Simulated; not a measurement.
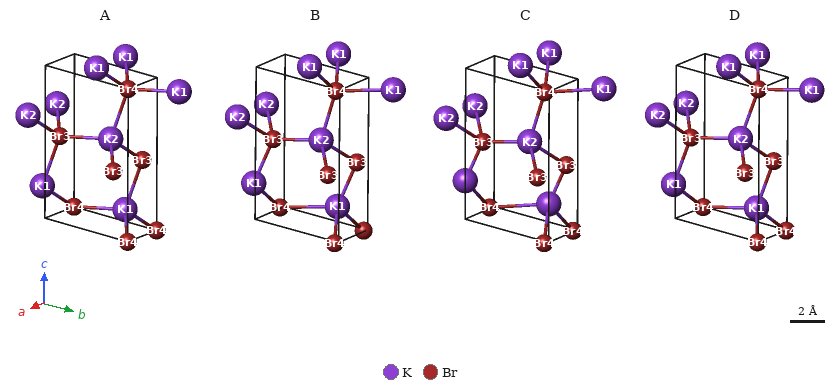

4 geometries from one relaxation of solid KBr (a generated structure, set up in P1) (coarse preliminary run), in shuffled order. The picture is a ball-and-stick view of the cell of the calculation, seen slightly off an axis.

Computed with DFT PBE, scalar-relativistic, plane waves, PAW. (plane-wave cutoff 420 eV; k-point mesh 4 × 4 × 2; occupations gaussian; smearing width 0.1 eV; no spin polarisation; cell and atoms relaxed; force threshold 0.025 eV/Å; at most 60 steps)

Order the frames from highest to lowest energy.

Answer. C, B, D, A. They are steps 0, 1, 2, 4, at +0.791 eV per cell of the calculation, +0.209 eV per cell of the calculation, +43.0 meV per cell of the calculation relative to the last. The atom that moves furthest relative to the cell is K1 (0.49 Å along [−1 −1 −1]). Largest moves by element: K 0.49 Å, Br 0.31 Å. The drawn cell changes as follows: a 5.219 → 5.242 Å (+0.4 %), b 5.243 → 5.220 Å (−0.4 %), c 9.012 → 9.143 Å (+1.5 %), α 106.6° → 107.2°, β 90.6° → 89.2°, γ 117.9° → 118.7°; the volume changes by +0.7 %. Among the contacts that change: K1–Br3 2.571 → 3.222 Å, K1–Br4 3.849 → 3.239 Å, K2–Br3 2.976 → 3.229 Å, K1–Br4 (another image) 3.451 → 3.227 Å. Bond angles that change, for instance: Br4–K1–Br4 91.6° → 107.7°, K1–Br4–K1 91.6° → 107.7°, Br3–K1–Br4 123.7° → 108.2°. The space group stays P1 (No. 1). Over 3 accepted moves (4 points after the start) the energy falls by 0.791 eV per cell of the calculation. Largest force component: 2.3 eV/Å at the start, 0.012 eV/Å at the end. The pressure goes from 1.69 to −0.05 GPa. At 1 point the geometry stayed and the basis and grid were re-selected for the new cell (energy shift of less than 0.05 meV per cell of the calculation at most each time).

Time and hardware: the PBE cell relaxation behind this (4 atoms in its input) needed 27 s of wall time on one thread of Arm Neoverse V2, with a peak memory of 0.38 GiB. Command: `dft run input.yaml --threads 1 --pin off --max-ram 2048MiB --backend cpu --events-out ev --progress --plain --runs-dir out`. The host was shared, so the time is rough. The program was a development build.
